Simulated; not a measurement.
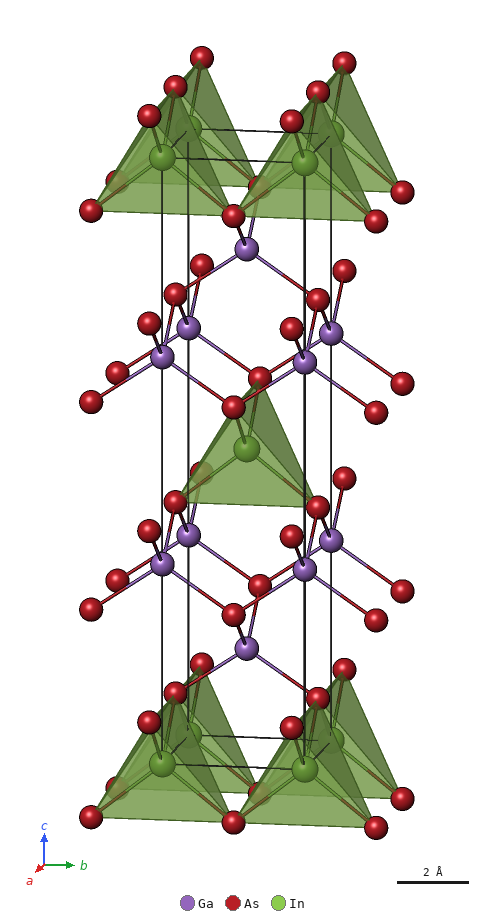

Shown here is a polyhedral view of the crystal, taken slightly off an axis. The edges of the conventional unit cell are marked. Some neighbours outside the box are added.

InGa2As3, space group I-4m2 (No. 119), a = 4.102 Å, b = 4.102 Å, c = 17.533 Å, α = 90.00°, β = 90.00°, γ = 90.00°. The structure comes from a structure type filled with these elements by a generator (whether the compound takes this form wasn't checked). Earlier steps of the study, as a rule a relaxation of our own, may have changed the cell and positions, so they can lie some per cent off the listed ones. It went into a calculation with the program.

This one geometry was computed with an electronic-structure code (DFT, plane waves, PAW) at three levels of theory: r2SCAN, HSE06 and PBE with spin-orbit coupling. It was relaxed beforehand with r2SCAN.

Which level gives the highest pressure at this volume, and what does that say about its equilibrium volume?

Answer. Highest: PBE with spin-orbit coupling (2.5 GPa), which points to the largest equilibrium volume. Lowest, with the smallest volume: r2SCAN (0.0 GPa) and HSE06 (0.3 GPa). Levels within 0.5 GPa of each other can't be told apart.

How does the band gap change with the level of theory?

Answer. PBE with spin-orbit coupling: a gap of 0.07 eV, direct; r2SCAN: a gap of 0.48 eV, direct; HSE06: a gap of 0.83 eV, direct.

Collect the results in a table.

Answer.
| level | cutoff (eV) | k-mesh of the run's cell | gap (eV) | pressure (GPa) |
| --- | --- | --- | --- | --- |
| r2SCAN | 500 | 8×8×8 | 0.48 | 0.0 |
| HSE06 | 420 | 6×6×6 | 0.83 | 0.3 |
| PBE with spin-orbit coupling | 420 | 8×8×8 | 0.07 | 2.5 |

Gaps are taken on the k-mesh, the band path or extra points of each run.

Timing: 3 timed runs behind this (inputs of 6 atoms) needed 26 s to 9.7 min of wall time each, on 4 threads of Arm Neoverse V2. Of these: r2SCAN single point, 26 s; HSE06 single point, 9.7 min. Launch command: `dft run input.yaml --threads 4 --pin off --max-ram 6451MiB --backend cpu --events-out ev --progress --plain --runs-dir out`. Each time covers all that its run computed. The hosts were shared, so the times are rough. The program was a development build.
